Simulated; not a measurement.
# WSi$_{2}$: a changed input and its effect

System: WSi$_{2}$ (I4/mmm, 3 atoms in the cell).
Method of the first run: DFT, PBE, all-electron LAPW, scalar-relativistic, no spin polarisation.

Text and figures count atoms from 1; the logs count them from 0 in places.

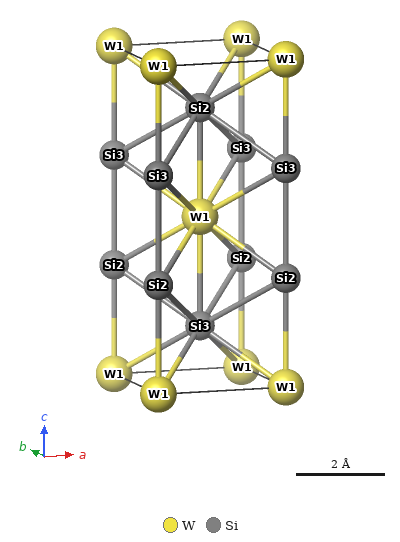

Figure 1. The input geometry (ball-and-stick view of the cell 2 times as large as that of the calculation, set on its symmetry axes, seen slightly off an axis; atoms are numbered from 1 in the order of the input).

### The input, the first run
```yaml
crystal:
  lattice:
    - [-1.5419216479, 1.5419216479, 3.7955978364]
    - [1.5419216479, -1.5419216479, 3.7955978364]
    - [1.5419216479, 1.5419216479, -3.7955978364]
  atoms:
    - { symbol: W, position: [0.0, 0.0, 0.0] }
    - { symbol: Si, position: [0.3326133814, 0.3326133814, 0.0] }
    - { symbol: Si, position: [-0.3326133814, -0.3326133814, 0.0] }
kpoints:
  mp_grid: { grid: [14, 14, 14] }
scf:
  occupations: { method: fermi_dirac, width: 0.1 }
hamiltonian:
  xc: pbe
  pseudopotentials: { kind: all_electron, lapw: { basis_error: 0.001 } }
output:
  forces: true
  stress: true
  eigenvalues: true
  populations: true
```

Command:
```bash
dft run input.yaml --threads 1 --pin off --max-ram 3072MiB --backend cpu --events-out ev --progress --plain --runs-dir out
```

Hardware: 1 thread of AMD EPYC (Zen 3), 32 GiB of memory available, shared host.

### Output, shortened to warnings, some set-up lines, iterations and results (the first run)
```
Basis set: ecut = 262.999649555063 eV, 331 PW (Γ), FFT grids on a1+a3, a2+a3, a3, exchange–correlation at level 2
Symmetry: 16 space group operations
k-points: 244 of 2744
Initial density: superposition of atomic densities (chi_scale 0.1, normalization cell, long waves kept (reshape's long-wave potential 0.00 eV rms))
[...]
SCF iter   1: F=—  HF=-454987.448069 eV  |F-HF|=—  |Δ(HF+E_count)|=         —  Δρ=2.92e-2  dr2=2.19e-1  ethr=3.52e-4  ⟨swp⟩=2.8  Hψ=60572  notcnv=0
SCF iter   2: F=—  HF=-454987.344821 eV  |F-HF|=—  |Δ(HF+E_count)|=   1.03e-1  Δρ=2.13e-2  dr2=2.11e-1  ethr=3.52e-4  ⟨swp⟩=2.0  Hψ=26046  notcnv=0
SCF iter   3: F=—  HF=-454987.294735 eV  |F-HF|=—  |Δ(HF+E_count)|=   5.01e-2  Δρ=1.16e-2  dr2=4.95e-2  ethr=3.41e-4  ⟨swp⟩=2.0  Hψ=26369  notcnv=0
SCF iter   4: F=—  HF=-454987.278904 eV  |F-HF|=—  |Δ(HF+E_count)|=   1.58e-2  Δρ=3.93e-3  dr2=7.48e-3  ethr=7.98e-5  ⟨swp⟩=2.0  Hψ=25886  notcnv=0
SCF iter   5: F=—  HF=-454987.279289 eV  |F-HF|=—  |Δ(HF+E_count)|=         —  Δρ=8.97e-4  dr2=5.82e-4  ethr=9.40e-7  ⟨swp⟩=2.0  Hψ=44767  notcnv=0
SCF iter   6: F=—  HF=-454987.277915 eV  |F-HF|=—  |Δ(HF+E_count)|=   1.37e-3  Δρ=3.69e-4  dr2=4.92e-5  ethr=9.39e-7  ⟨swp⟩=2.0  Hψ=25923  notcnv=0
SCF iter   7: F=—  HF=-454987.277908 eV  |F-HF|=—  |Δ(HF+E_count)|=   7.30e-6  Δρ=1.70e-4  dr2=1.51e-5  ethr=7.94e-8  ⟨swp⟩=2.0  Hψ=25921  notcnv=0
SCF iter   8: F=—  HF=-454987.277906 eV  |F-HF|=—  |Δ(HF+E_count)|=   1.72e-6  Δρ=3.72e-5  dr2=5.21e-7  ethr=2.43e-8  ⟨swp⟩=2.0  Hψ=25921  notcnv=0
SCF iter   9: F=-454987.277906 eV  HF=-454987.277906 eV  |F-HF|=1.68e-8  |Δ(HF+E_count)|=   1.94e-8  Δρ=1.11e-5  dr2=4.32e-8  ethr=8.40e-10  ⟨swp⟩=2.0  Hψ=25932  notcnv=0
SCF 1 converged in 9 iterations: F = -454987.277906 eV  dr2 = 4.32e-8
SCF converged after 9 iterations
Free energy (F): -454987.277906 eV
Harris-Foulkes:  -454987.277906 eV  (|F-HF|=1.68e-8)
Internal energy: -454987.269272 eV  (E = F + TS)
E sigma→0 (E₀):  -454987.273589 eV
Entropy (-TS):   -0.008634 eV (-2.878 meV/atom)
Fermi energy:    23.294923 eV
--- Per-component energies (eV) ---
  E_band       = -3348.936178
  E_kinetic    = 507735.566600
  E_xc         = -9979.500843
  E_electrostatic = -952743.335028  (all electrons and nuclei)
  E_smearing   = -0.008634  (= −TS)
  E_closure    = 0.000000  (closes the sum)
  E_atoms      = -454964.502389  (free atoms, spherical and without spin; not in F)
  Σ components = -454987.277906   (vs F -454987.277906, Δ=0.00e0)
  Basis errors (estimates in eV, not in F): energy 3.2e-4 per atom: plane waves 2.8e-4 (1.5e-4 summed), levels above the bands 1.9e-40, relativity 3.1e-8, radial functions 4.2e-5, core shells 9.0e-7; eigenvalues (radial functions only) 1.9e-6; not estimated: angular momenta, meshes, grids; target …
--- Forces (eV/Å), atoms counted from 1 ---
  atom   1  W     -0.00000000     0.00000000     0.00000000
  atom   2  Si     0.00000000     0.00000000     0.00516247
  atom   3  Si     0.00000000     0.00000000    -0.00516247
  max |Σ_I F_I| component: 1.39e-17 eV/Å
--- Stress (GPa, compression-positive) ---
       36.481049      -0.000000       0.000000
       -0.000000      36.481049       0.000000
        0.000000       0.000000      36.424711
  P = ⅓ Tr σ = 36.4623 GPa (364.623 kbar)
--- Löwdin populations: 3 sites ---
  site symbol       q [e]
     0      W     74.0313
     1     Si     13.8671
     2     Si     13.8671
  spilling = 0.002299 (of n_electrons = 102.000000)
```

For the second run the input was changed thus:
```diff
-  pseudopotentials: { kind: all_electron, lapw: { basis_error: 0.001 } }
+  pseudopotentials: { kind: paw }
```

Predict how the results change.

The total energies belong to different models, so their difference says nothing on which is more stable or more accurate. The pressure goes from 36.46 to 36.65 GPa. The SCF takes 6 iterations against 9. The plane waves at Γ go from 331 to 737. On the same kind of shared host the second run took about 0.08 times as long. The two runs start from different initial densities, which also moves the count.

### Output, shortened to warnings, some set-up lines, iterations and results (the second run)
```
Basis set: ecut = 420 eV, 737 PW (Γ), FFT grids on a1+a3, a2+a3, a3, exchange–correlation on 48×48×60 points (8 copies of the dense FFT grid, shifted against one another)
Symmetry: 16 space group operations
k-points: 244 of 2744
Initial density: superposition of atomic densities (neutral atoms: chi_scale 0, normalization atom), corrected by the library's trained network
[...]
SCF iter   1: F=—  HF=-11656.963650 eV  |F-HF|=—  |Δ(HF+E_count)|=         —  Δρ=4.39e-3  dr2=6.15e-3  ethr=1.77e-3  ⟨swp⟩=5.1  Hψ=21222  notcnv=0
SCF iter   2: F=—  HF=-11656.962934 eV  |F-HF|=—  |Δ(HF+E_count)|=   7.16e-4  Δρ=2.59e-3  dr2=2.34e-3  ethr=2.79e-5  ⟨swp⟩=1.0  Hψ=5612  notcnv=0
SCF iter   3: F=—  HF=-11656.962438 eV  |F-HF|=—  |Δ(HF+E_count)|=   4.96e-4  Δρ=2.58e-4  dr2=2.04e-5  ethr=1.06e-5  ⟨swp⟩=2.1  Hψ=5060  notcnv=0
SCF iter   4: F=—  HF=-11656.962437 eV  |F-HF|=—  |Δ(HF+E_count)|=   1.91e-6  Δρ=6.87e-5  dr2=3.48e-6  ethr=9.29e-8  ⟨swp⟩=2.0  Hψ=5346  notcnv=0
SCF iter   5: F=-11656.962436 eV  HF=-11656.962436 eV  |F-HF|=1.62e-9  |Δ(HF+E_count)|=   7.40e-7  Δρ=2.24e-5  dr2=9.83e-8  ethr=1.58e-8  ⟨swp⟩=2.4  Hψ=5167  notcnv=0
SCF iter   6: F=-11656.962436 eV  HF=-11656.962436 eV  |F-HF|=3.37e-9  |Δ(HF+E_count)|=   3.90e-9  Δρ=3.82e-6  dr2=6.09e-9  ethr=4.47e-10  ⟨swp⟩=2.2  Hψ=13460  notcnv=0
SCF 1 converged in 6 iterations: F = -11656.962436 eV  dr2 = 6.09e-9
SCF converged after 6 iterations
Free energy (F): -11656.962436 eV
Harris-Foulkes:  -11656.962436 eV  (|F-HF|=3.37e-9)
Internal energy: -11656.953799 eV  (E = F + TS)
E sigma→0 (E₀):  -11656.958118 eV
Entropy (-TS):   -0.008637 eV (-2.879 meV/atom)
Fermi energy:    19.059976 eV
--- Per-component energies (eV) ---
  E_band       = -34.594922
  E_kinetic    = 553.907620
  E_local      = -868.852631  (includes V_loc(G=0)·N_el)
  E_nonlocal   = 52.705603
  E_hartree    = 351.999752
  E_xc         = -386.613683
  E_vxc        = -344.729072  (∫ρ·V_xc dr)
  E_paw        = -9589.391250  (= ΣΔE_a)
  E_vpaw       = -131.627979  (= ΣTr[D̂ρ^β])
  E_aug_tail   = -0.000056  (compensation charges beyond the density's cutoff)
  E_ewald      = -1770.709153
  E_smearing   = -0.008637  (= −TS)
  E_closure    = 0.000000  (closes the sum)
  Σ components = -11656.962436   (vs F -11656.962436, Δ=0.00e0)
--- Forces (eV/Å), atoms counted from 1 ---
  atom   1  W      0.00000000     0.00000000    -0.00000000
  atom   2  Si    -0.00000000    -0.00000000     0.00002216
  atom   3  Si    -0.00000000    -0.00000000    -0.00002216
  max |Σ_I F_I| component: 1.25e-16 eV/Å
--- Stress (GPa, compression-positive) ---
       36.643612       0.000000      -0.000000
        0.000000      36.643612       0.000000
        0.000000       0.000000      36.648786
  P = ⅓ Tr σ = 36.6453 GPa (366.453 kbar)
--- Löwdin populations: 3 sites ---
  site symbol       q [e]
     0      W     14.0224
     1     Si      3.8652
     2     Si      3.8652
  spilling = 0.011236 (of n_electrons = 22.000000)
```

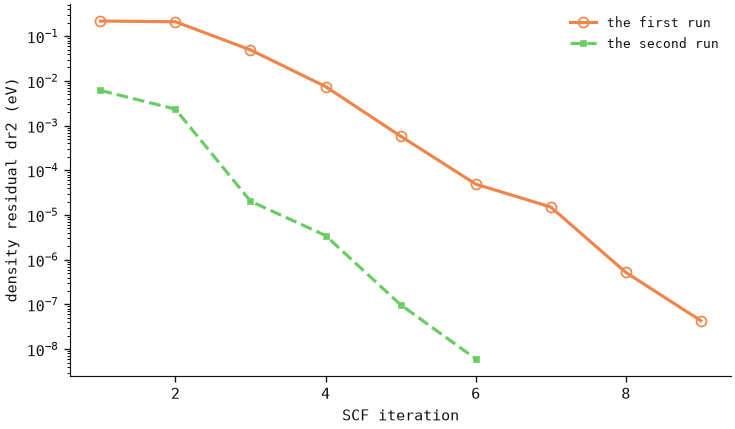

Figure 2. Convergence of the two runs: density residual dr2 against the SCF iteration. The first run takes 9 iterations in all, and the second run takes 6.

### The two runs side by side

| quantity | the first run | the second run |
| --- | --- | --- |
| outcome | converged | converged |
| free energy per atom (eV) | −151662.4260 | −3885.6541 |
| energy per atom, smearing taken to zero (eV) | −151662.4245 | −3885.6527 |
| pressure (GPa) | 36.46 | 36.65 |
| largest force (eV/Å) | 0.005 | 0.000 |
| SCF iterations | 9 | 6 |
| irreducible k-points | 244 | 244 |
| plane waves at Γ | 331 | 737 |
| wall time (shared host) | 73 s | 5.9 s |

For both runs: Spin–orbit coupling is left out, which matters for W. For the first run: The cell is under a pressure of 36 GPa at this level, so it is not at its volume of zero pressure. For the second run: The cell is under a pressure of 37 GPa at this level, so it is not at its volume of zero pressure.
